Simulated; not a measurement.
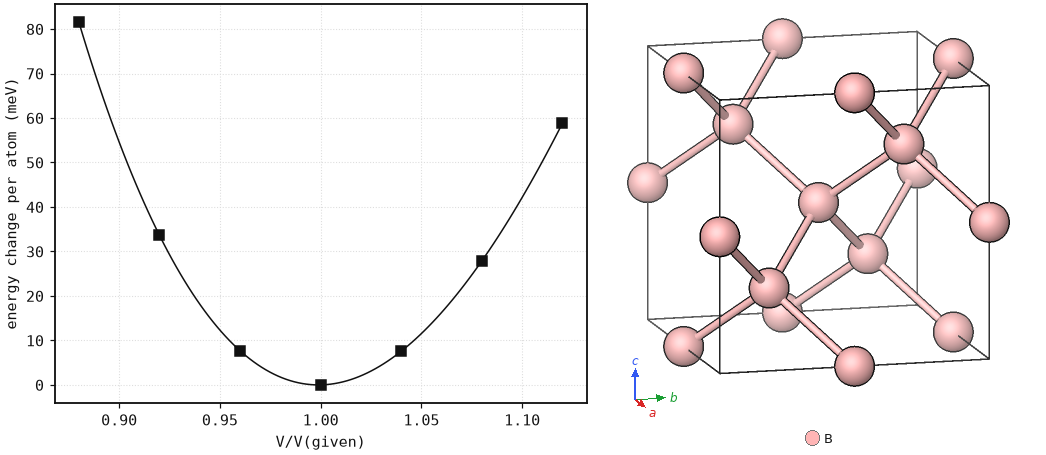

Plotted: energy change per atom against V/V(given) for B, space group Fd-3m (No. 227). The conventional cell is drawn beside the plot.

The given structure:
```xyz
2
Lattice="0.0000 2.0015 2.0015 2.0015 0.0000 2.0015 2.0015 2.0015 0.0000" Properties=species:S:1:pos:R:3 pbc="T T T"
B     0.5004    0.5004    0.5004
B     3.5026    3.5026    3.5026
```

How it was computed, with an electronic-structure code: plane-wave DFT, scalar-relativistic PAW made under PBE with cores redone for the functional, no dispersion; the given relaxed cell is scaled uniformly, energy at zero smearing counts from the unscaled cell, pressure at the given Fermi-Dirac smearing is positive in compression. Level: LDA, no spin polarisation.

- wave cutoff: 420 eV
- smearing width: 0.1 eV
- k mesh: 15×15×15

V(given) is 8.02 Å³/atom.

From this curve and the settings, what does the calculation give for the pressure at the same points?

The pressure falls from 30.27 GPa at V/V(given) 0.88 to −17.68 GPa at 1.12, and changes sign near 1.00.

| V/V(given) | pressure (GPa) |
| --- | --- |
| 0.88 | 30.27 |
| 0.92 | 18.26 |
| 0.96 | 8.27 |
| 1.00 | −0.06 |
| 1.04 | −7.01 |
| 1.08 | −12.82 |
| 1.12 | −17.68 |

Timing: 7 timed runs behind this (inputs of 2 atoms) needed 0.42 to 0.69 s of wall time each (median 0.57 s), on 2 threads (processor not recorded). The program was a development build.
